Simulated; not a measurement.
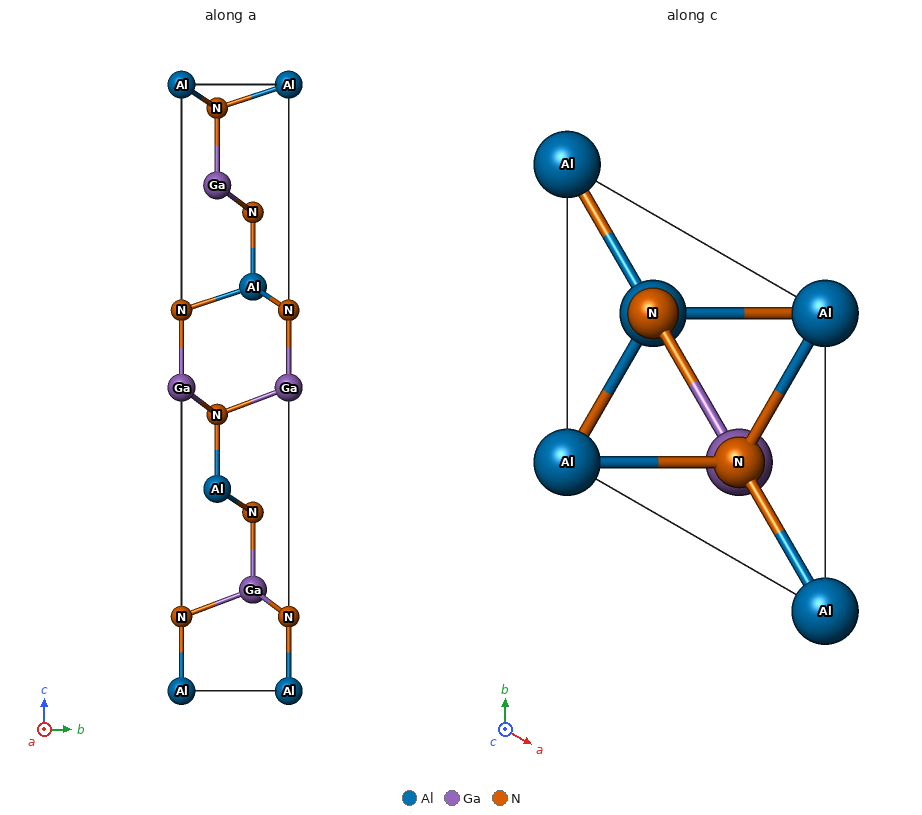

A ball-and-stick rendering, viewed along the a axis and along the c axis. The conventional unit cell is drawn as a box.

AlGaN2, space group R3m (No. 160), a = 3.14 Å, b = 3.14 Å, c = 15.36 Å, α = 90.00°, β = 90.00°, γ = 120.00°.

Calculation details: G0W0 on PBE, plane waves, PAW; a plane-wave cutoff of 420 eV, k-points about 0.29 Å⁻¹ apart, no spin polarisation.

**Metal or not?**

A semiconductor with a GW gap of 3.96 eV on the k-mesh; by the Kohn–Sham levels that the GW step starts from, with a gap of 2.71 eV, direct.

Starting structure: a structure type filled with these elements by a generator (whether the compound takes this form wasn't checked). Earlier steps of the study may have refined or changed the cell and positions. The program was used for an electronic-structure calculation on it.

The run behind this (4 atoms in its input) took 8.5 min of wall time on one NVIDIA H100 GPU, with 2 threads of AMD EPYC 7R13 (Zen 3). The host was shared, and the program was a development build.
